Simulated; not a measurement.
# Phonon calculation of Se (part 2 of 2)

Se (Pnma, 8 atoms in the cell); DFT PBE, scalar-relativistic, plane waves, PAW, no spin polarisation; cutoff 420 eV, 4×6×4 k-mesh, fixed occupations. The structure was made by a generator, so it may or may not be a known phase.

Geometry of the input (Å; fractional positions):
```
9.4448  0.0000  0.0000
0.0000  4.2371  0.0000
0.0000  0.0000  6.7044
Se 0.1599  0.2500  0.5158
Se 0.3401  0.7500  0.0158
Se 0.6599  0.2500  0.9842
Se 0.8401  0.7500  0.4842
Se 0.9966  0.7500  0.7254
Se 0.5034  0.2500  0.2254
Se 0.4966  0.7500  0.7746
Se 0.0034  0.2500  0.2746
```

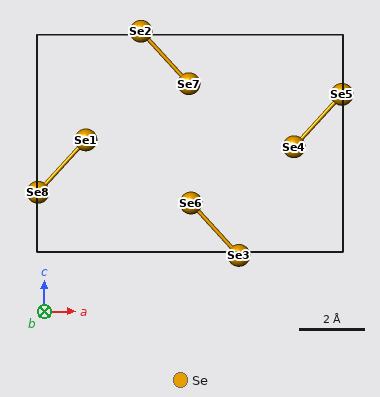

**Figure 1.** The structure as given in the input (ball-and-stick view of the cell of the calculation, along the b axis; atoms are numbered from 1 in the order of the input).

### The program's output, continued
```
  k-point 51: bands = ["-43.5642", "-43.5642", "-43.5642", "-43.5642", "-43.4607", "-43.4607", "-43.4607", "-43.4607", "-43.4577", "-43.4577", "-43.4577", "-43.4577", "-43.4070", "-43.4070", "-43.4070", "-43.4070", "-43.4057", "-43.4057", "-43.4057", "-43.4057", "-43.3946", "-43.3946", "-43.3946", "-43.3946", "-43.3372", "-43.3372", "-43.3372", "-43.3372", "-43.3365", "-43.3365", "-43.3365", "-43.3365", "-43.3257", "-43.3257", "-43.3257", "-43.3257", "-43.3250", "-43.3250", "-43.3250", "-43.3250", "-10.1097", "-10.1097", "-10.1097", "-10.1097", "-6.3248", "-6.3248", "-6.3248", "-6.3248", "-0.1588", "-0.1588", "-0.1588", "-0.1588", "0.5702", "0.5702", "0.5702", "0.5702", "2.7158", "2.7158", "2.7158", "2.7158", "3.6421", "3.6421", "3.6421", "3.6421", "5.8755", "5.8755", "5.8755", "5.8755", "7.7568", "7.7568", "7.7568", "7.7568", "10.8579", "10.8579", "10.8579", "10.8579", "12.3439"]
--- Phonons (Γ-DFPT): 6 representative perturbations + reference, on 52 of 96 k-points (Σ response iterations 22) ---
  k mesh reduced under 1 symmetry operation, with k and −k counted as one. Each operation leaves every solved perturbation unchanged. A smaller set is not considered because the run solves the response to a homogeneous field
  ASR residual: 9.490e-5 → 0.000e0 eV/Å²; symmetrization residual: 3.213e-5 eV/Å²
  ASR residual per site (eV/Å²): 9.49e-5 9.49e-5 9.49e-5 9.49e-5 9.24e-5 9.24e-5 9.24e-5 9.24e-5
  Γ frequencies (cm⁻¹): -29.64 0.00 0.00 0.00 8.38 20.70 22.80 24.33 27.03 34.16 103.90 104.70 106.52 112.33 124.77 127.08 146.95 147.90 159.51 167.51 347.14 350.41 364.39 372.71
  ε∞ (high-frequency dielectric tensor):
        5.357869     0.000000     0.000000
        0.000000     8.948138     0.000000
        0.000000     0.000000     4.970890
  softest optical mode at Γ: -29.64 cm⁻¹; the repairs (sum rule, projections) moved no ω² at Γ by more than (1.80 cm⁻¹)²
  Born effective charges Z* (e; rows j = field, columns β = displacement):
    site 0:
        -0.95915    0.00000   -0.20935
         0.00000    0.15301    0.00000
         0.37873    0.00000    0.77385
    site 1:
        -0.95915    0.00000    0.20935
         0.00000    0.15301    0.00000
        -0.37873    0.00000    0.77385
    site 2:
        -0.95915   -0.00000    0.20935
         0.00000    0.15301    0.00000
        -0.37873    0.00000    0.77385
    site 3:
        -0.95915    0.00000   -0.20935
         0.00000    0.15301    0.00000
         0.37873    0.00000    0.77385
    site 4:
         0.95915    0.00000    0.50454
         0.00000   -0.15301    0.00000
        -0.11339    0.00000   -0.77385
    site 5:
         0.95915    0.00000   -0.50454
         0.00000   -0.15301    0.00000
         0.11339    0.00000   -0.77385
    site 6:
         0.95915    0.00000   -0.50454
         0.00000   -0.15301    0.00000
         0.11339    0.00000   -0.77385
    site 7:
         0.95915    0.00000    0.50454
         0.00000   -0.15301    0.00000
        -0.11339    0.00000   -0.77385
  Z* charge neutrality: 7.080e-3 e pre-enforcement
  solved inside a basis spanned on kpoints, on 8×16×10 k-points, taken by the longest dipole's decay: ε∞ is read to err by 3.3e-2, Z* by 9.3e-2 e (field_mesh: kpoints solves on kpoints); Z* is corrected for what the basis lacks
  optical modes at Γ without the LO–TO term, one row a degenerate level:
      ω (cm⁻¹)  modes    IR ((D/Å)²/amu)
        -29.64      1             0.0000
          8.38      1             0.0000
         20.70      1             0.0000
         22.80      1             0.0000
         24.33      1             0.0566
         27.03      1             0.0537
         34.16      1             0.0547
        103.90      1             0.5395
        104.70      1             0.0000
        106.52      1             0.0000
        112.33      1             0.2701
        124.77      1             0.0000
        127.08      1             0.0000
        146.95      1             0.0000
        147.90      1             0.0000
        159.51      1             0.0000
        167.51      1             0.0000
        347.14      1             1.9027
        350.41      1             1.2585
        364.39      1             0.0000
        372.71      1             0.0000
  optical modes at Γ + LO–TO along q̂ = [1.0000, 0.0000, 0.0000]:
      ω (cm⁻¹)  modes    IR ((D/Å)²/amu)
        -29.64      1             0.0000
          8.38      1             0.0000
         20.70      1             0.0000
         22.80      1             0.0000
         25.85      1             0.0465
         27.03      1             0.0537
         34.16      1             0.0547
        104.70      1             0.0000
        106.52      1             0.0000
        107.61      1             0.5200
        112.33      1             0.2701
        124.77      1             0.0000
        127.08      1             0.0000
        146.95      1             0.0000
        147.90      1             0.0000
        159.51      1             0.0000
        167.51      1             0.0000
        350.41      1             1.2585
        351.22      1             1.9323
        364.39      1             0.0000
        372.71      1             0.0000
  optical modes at Γ + LO–TO along q̂ = [0.0000, 1.0000, 0.0000]:
      ω (cm⁻¹)  modes    IR ((D/Å)²/amu)
        -29.64      1             0.0000
          8.38      1             0.0000
         20.70      1             0.0000
         22.80      1             0.0000
         24.33      1             0.0566
         27.03      1             0.0537
         34.86      1             0.0547
        103.90      1             0.5395
        104.70      1             0.0000
        106.52      1             0.0000
        112.33      1             0.2701
        124.77      1             0.0000
        127.08      1             0.0000
        146.95      1             0.0000
        147.90      1             0.0000
        159.51      1             0.0000
        167.51      1             0.0000
        347.14      1             1.9027
        350.41      1             1.2585
        364.39      1             0.0000
        372.71      1             0.0000
  optical modes at Γ + LO–TO along q̂ = [0.0000, 0.0000, 1.0000]:
      ω (cm⁻¹)  modes    IR ((D/Å)²/amu)
        -29.64      1             0.0000
          8.38      1             0.0000
         20.70      1             0.0000
         22.80      1             0.0000
         24.33      1             0.0566
         28.49      1             0.0484
         34.16      1             0.0547
        103.90      1             0.5395
        104.70      1             0.0000
        106.52      1             0.0000
        114.22      1             0.2639
        124.77      1             0.0000
        127.08      1             0.0000
        146.95      1             0.0000
        147.90      1             0.0000
        159.51      1             0.0000
        167.51      1             0.0000
        347.14      1             1.9027
        353.28      1             1.2699
        364.39      1             0.0000
        372.71      1             0.0000
--- Phonons (arbitrary-q DFPT): 2 irreducible q on the 1×2×1 mesh ---
  q = [0.0000, 0.0000, 0.0000] (star 1, of the zone-centre solve; hermiticity 4.31e-6, symmetrization 2.43e-6): -29.64 -0.00 -0.00 -0.00 8.38 20.70 22.80 24.33 27.03 34.16 103.90 104.70 106.52 112.33 124.77 127.08 146.95 147.90 159.51 167.51 347.14 350.41 364.39 372.71
  q = [0.0000, -0.5000, 0.0000] (star 1, 6 solved perturbations on 40 of 96 k-point pairs; hermiticity 1.22e-6, symmetrization 3.47e-13): 38.32 38.32 38.71 38.71 39.24 39.24 42.50 42.50 42.83 42.83 47.56 47.56 131.24 131.24 131.29 131.29 145.41 145.41 146.04 146.04 354.53 354.53 356.22 356.22
  sum rule: each row above includes the acoustic sum rule's correction from the zone centre's row sums; it moved no ω² by more than (0.61 cm⁻¹)²
  mesh force constants: q→R imaginary residual 0.00e0; ASR residual 9.490e-5 → 0.000e0 eV/Å²; symmetrization residual 1.776e-15 eV/Å²
  interpolated dispersion: 101 rows × 24 modes
  density of states and harmonic sums: on the 7×16×9 q-mesh, interpolated from the force constants of a 1×2×1 supercell (with the dipole–dipole term)
  largest difference from the sums on the solved wave vectors: F 3.84e-1 eV, S 4.73e-4 and C_V 8.90e-5 eV/K
  zero-point energy: 0.183356 eV/cell   skipped modes (ω ≤ 0): 185, of them read as no rigid motion or as one in doubt: 182 (9.653e-1 modes/cell left out, lowest -29.64 cm⁻¹)   left out of the sums: 4.03e-2 of the cell's modes: C_V's classical limit lies that fraction below 3 k_B per atom; for a crystal, a wire or a layer, F and S can be off by more, and a phonons.interpolated_qmesh denser along its periods is the remedy for the sampling
```

### File phthermo.tsv
```
# format = dft-phthermo/1
# interpolated_qmesh = 7 16 9
# force_constants_supercell = 1 2 1
# non_analytic_term = included (the dipole-dipole term of the run's Born effective charges and high-frequency dielectric tensor (where they are solved with the displacements' responses and are means over more operations than the force constants, of those that the k mesh gives, averaged as the force constants are; where they are of points inside a basis, what they differ from the k mesh's own by stays in what lies between the sampled wave vectors) is in the interpolated dynamical matrix, and no dipole-quadrupole or higher term is, so what lies between sampled wave vectors stays as converged as the mesh, the term itself as its tensors are in theirs, and near GAMMA the transverse optical and acoustic branches of a crystal with a site that is no centre of inversion can stay off; a row of a path at GAMMA holds the limit along its piece of the path (the whole path, where it does not jump; a piece that never leaves GAMMA stands at zero macroscopic field), a row of a mesh at GAMMA stands at zero macroscopic field with that point's weight, and on a cell with vacuum the term is the periodic stack's, or with phonons.isolated the sheet's or wire's own, and can move a branch further from a solve)
# zero_point_energy_ev = 1.8335594817e-1
# n_skipped_modes = 185
# share_of_modes_left_out = 4.0343915344e-2
# vibrations_at_or_below_zero_n_entries = 182
# vibrations_at_or_below_zero_modes_per_cell = 9.6527777778e-1
# vibrations_at_or_below_zero_lowest_omega_inv_cm = -29.642
# rigid_motions_known_by = declared
# t_k	f_vib_ev	s_ev_per_k	c_v_ev_per_k
0.0000	1.8335594817e-1	0.0000000000e0	0.0000000000e0
100.0000	7.5677962603e-2	2.0262662604e-3	1.4745105983e-3
200.0000	-1.8857672305e-1	3.1636970834e-3	1.7819162440e-3
300.0000	-5.4436452236e-1	3.9086236114e-3	1.8829923303e-3
400.0000	-9.6384965724e-1	4.4568216908e-3	1.9247961307e-3
500.0000	-1.4318946639e0	4.8887933216e-3	1.9455125128e-3
600.0000	-1.9390882230e0	5.2446239540e-3	1.9571588200e-3
700.0000	-2.4790434042e0	5.5469002616e-3	1.9643205184e-3
800.0000	-3.0471516622e0	5.8095263551e-3	1.9690262084e-3
900.0000	-3.6399347229e0	6.0416430997e-3	1.9722789605e-3
1000.0000	-4.2546759002e0	6.2495709309e-3	1.9746190216e-3
```

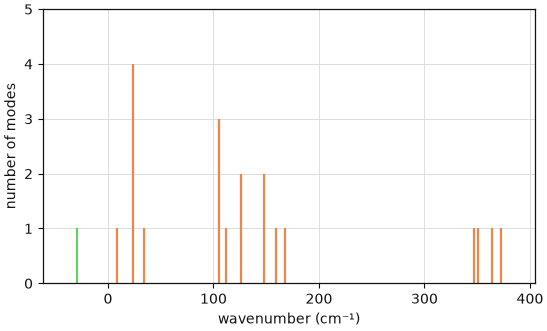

**Figure 2.** Optical phonons at the zone centre (no LO–TO term); neighbouring modes closer than 3 cm⁻¹ are counted in one stick, and imaginary ones are drawn at negative wavenumbers. 21 modes from 30i to 373 cm⁻¹, 1 imaginary beyond 8i (30i cm⁻¹): the structure is unstable at the zone centre.

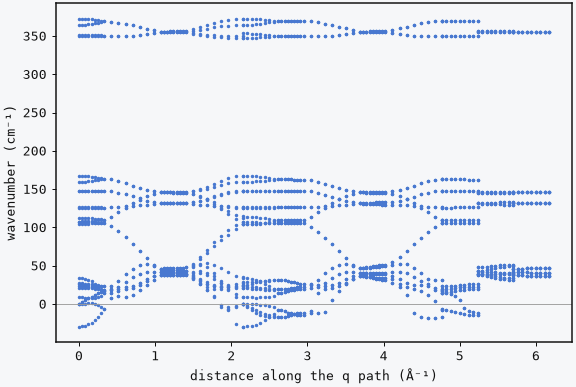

**Figure 3.** Phonon frequencies along the path of the input (imaginary ones negative). The highest is 373 cm⁻¹; the lowest is 30i cm⁻¹, so the structure is dynamically unstable.

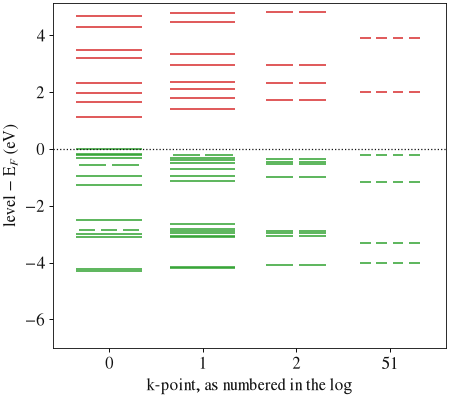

**Figure 4.** Kohn–Sham levels near the Fermi level (dotted) at the few k-points that the log prints; levels within 0.02 eV of each other stand side by side. Among these points the highest filled and lowest empty levels are 1.12 eV apart, which is the gap on the mesh.

### Key numbers

| quantity | value |
| --- | --- |
| outcome | converged |
| space group (tolerance 0.01 Å) | Pnma (62) |
| electrons treated | 128 |
| free energy | −43752.1934 eV |
| Fermi energy | 3.867 eV |
| gap on the k-point mesh | 1.12 eV |
| ε∞ (xx, yy, zz) | 5.36, 8.95, 4.97 |
| Born charges (mean of the diagonal) | Se1, Se2, Se3, Se4 (−0.01 e); Se5, Se6, Se7, Se8 (0.01 e) |
| wall time | 11 min (CPU time 44 min) |
| peak memory | 4.8 GiB |

### Remarks

Notes on the run: the k-point mesh is coarse for the field response.

Hardware: 4 threads of Arm Neoverse V2. The host was shared, and the program was a development build.
